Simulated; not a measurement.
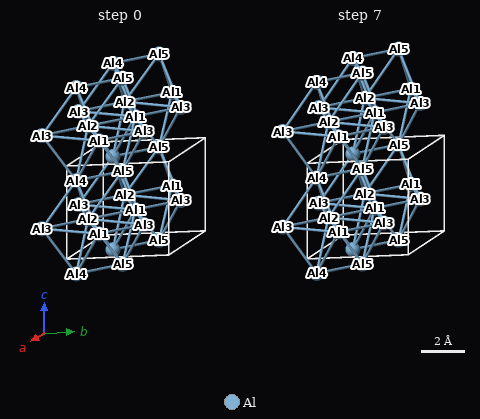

The structure of a crystal of Al (built on the random type) before (left) and after (right) a relaxation, at one scale.

The picture is a ball-and-stick view of the cell of the calculation, repeated 2 × 1 × 2 with one cell outlined, seen slightly off an axis.

Case: random cell with space group P3 (No. 143).

Method: DFT PBE, scalar-relativistic, plane waves, PAW.

The input:
```yaml
crystal:
  lattice:
    - [4.8739658899, 0.0, 0.0]
    - [-2.4369829449, 4.2209782778, 0.0]
    - [0.0, 0.0, 4.5326129127]
  atoms:
    - { symbol: Al, position: [0.0, 0.6728396781, 0.5] }
    - { symbol: Al, position: [0.3271603219, 0.3271603219, 0.5] }
    - { symbol: Al, position: [0.6728396781, 0.0, 0.5] }
    - { symbol: Al, position: [0.6666666667, 0.3333333333, 0.0] }
    - { symbol: Al, position: [0.3333333333, 0.6666666667, 0.0] }
basis:
  ecutwfc: 420
kpoints:
  mp_grid: { grid: [9, 9, 8] }
hamiltonian:
  xc: pbe
scf:
  occupations: { method: gaussian, width: 0.1 }
output:
  forces: true
  stress: true
  eigenvalues: true
relax:
  adjacent_minimum: "off"
  f_tol: 0.01
  max_steps: 80
  cell: { stress_tol: 0.05 }
```

What changed between the two?

After 5 accepted moves (7 points after the start) the energy has fallen by 4.9 meV per atom. Largest force component: 0.04 eV/Å at the start, 0.00017 eV/Å at the end. The pressure goes from 0.30 to 0.01 GPa. The line search rejected the trial step at point 2 of the run, counted from 0. The SCF was repeated once at an unchanged geometry on a basis and grid sized afresh for the cell, which shifted the energy by 0.1 meV per atom at most. The largest moves relative to the cell, 0.019 Å, are those of Al1, Al2 and Al3. Al2 goes along [1 1 0]. The drawn cell changes as follows: a = b 4.874 → 4.826 Å (−1.0 %), c 4.533 → 4.651 Å (+2.6 %); the volume changes by +0.6 %. Among the contacts that change: Al1–Al2 2.840 → 2.795 Å, Al1–Al4 2.797 → 2.831 Å, Al4–Al5 2.814 → 2.786 Å, Al1–Al2 (another image) 2.762 → 2.768 Å. The space group stays P-62m (No. 189). The run took about 70 core-seconds on a shared host.
